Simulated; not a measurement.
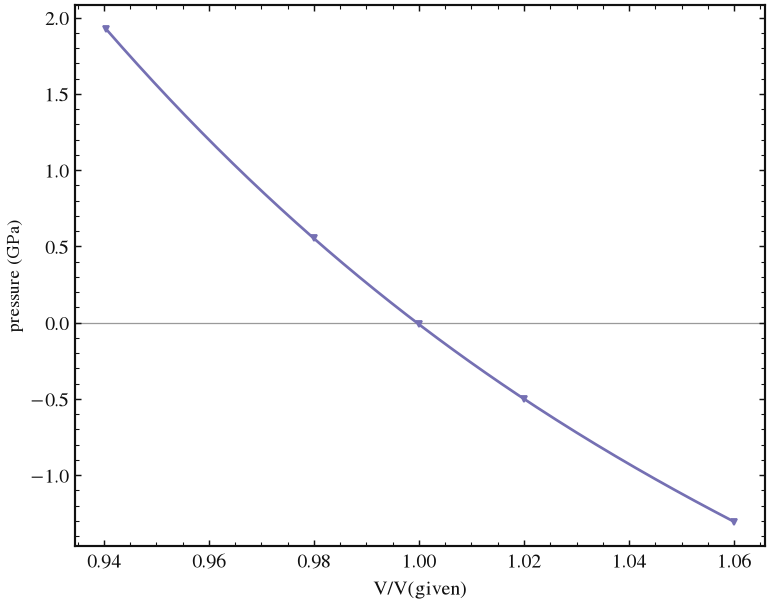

How it was computed, with an electronic-structure code: periodic Kohn-Sham DFT of a crystal at fixed atoms, scaled to the stated factor times the given cell; pressure positive in compression. Level: PBE.

```json
{"setting": "method", "value": "frozen-core PAW"}
{"setting": "relativity", "value": "scalar"}
{"setting": "k mesh", "value": "14×14×14"}
{"setting": "occupations", "value": "Fermi–Dirac"}
{"setting": "smearing width", "value": "0.05 eV"}
{"setting": "wave cutoff", "value": "420 eV"}
{"setting": "PAW set", "value": "soft_2"}
```

Cell as given: a = 3.687 Å, b = 3.687 Å, c = 3.687 Å, α = 60.00°, β = 60.00°, γ = 60.00°; 2 atoms.

**Figure.** Pressure against V/V(given) for InH, space group F-43m (No. 216) (cell built by us, not taken from a database).

V(given) is 17.72 Å³/atom.

The pressure falls from 1.922 GPa at V/V(given) 0.941 to −1.305 GPa at 1.060, and changes sign near 1.000. The volume at zero pressure from a fit of the pressures is 17.7 Å³/atom. The bulk modulus from that fit is 26.8 GPa.

Time and hardware: 5 timed runs behind this (inputs of 2 atoms) needed 4.5 to 19 s of wall time each (median 5.1 s), on one thread (processor not recorded). The program was a development build.
